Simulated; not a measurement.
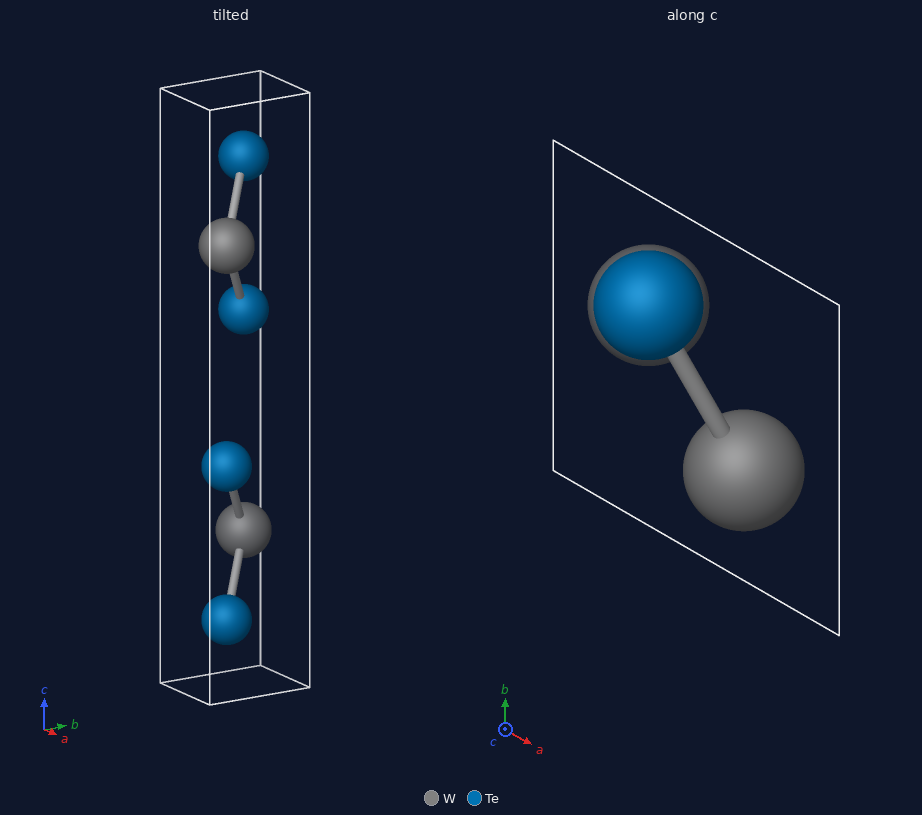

An orthographic ball-and-stick view of the structure, slightly off an axis and along the c axis. The frame is the conventional unit cell; atoms at its boundary are shown with their periodic copies. Cell: a = 3.48 Å, b = 3.48 Å, c = 13.73 Å, α = 90.00°, β = 90.00°, γ = 120.00°.

Note that this is a generated cell, made by putting these elements into a known structure type (the compound may or may not exist in this form), and that it hasn't been relaxed. A calculation with the program used it as input.

**What is this?**

The compound is Te$_{2}$W. The lattice is primitive hexagonal and the space group P6_3/mmc (No. 194). This arrangement goes by the name 2H molybdenite (MoS₂) type. The cell has 6 atoms, namely 4 Te, 2 W. W bonds to six Te in a trigonal prismatic arrangement at about 2.7 Å. Each Te has three W in a trigonal pyramidal arrangement at about 2.7 Å. Some metal-metal contacts may not be counted. The contacts within bonding distance build Te2W layers parallel to (001).

Calculation details: DFT, PAW plane waves, r2SCAN; E_cut = 500 eV, an 8×8×2 k-point grid, cold smearing of 0.098 eV, no spin polarisation.

**Predict the gap.**

A semiconductor at this level, with a gap of 1.02 eV on the k-mesh.

**How are the electrons shared out in a Bader analysis?**

Te -0.35 e; W +0.70 e.

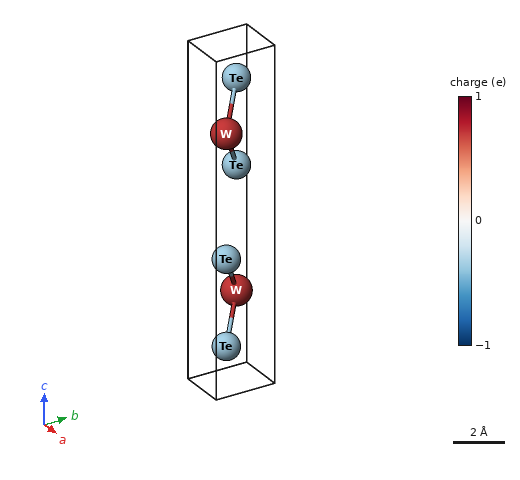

The atoms coloured by those charges. The run's cell of 6 atoms is drawn.

**Is this an equilibrium geometry for the method given?**

No. The largest force is 0.76 eV/Å, on Te. The pressure is 8.1 GPa, so the cell would expand.

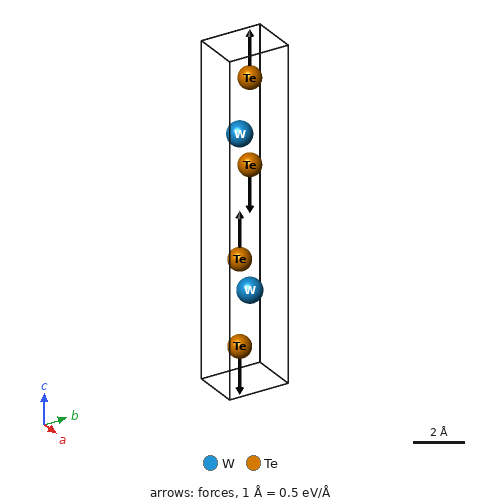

The forces as arrows. The run's cell of 6 atoms is drawn.

The run behind this (6 atoms in its input) took 71 s (wall time) on one thread (processor not recorded). The program was a development build.
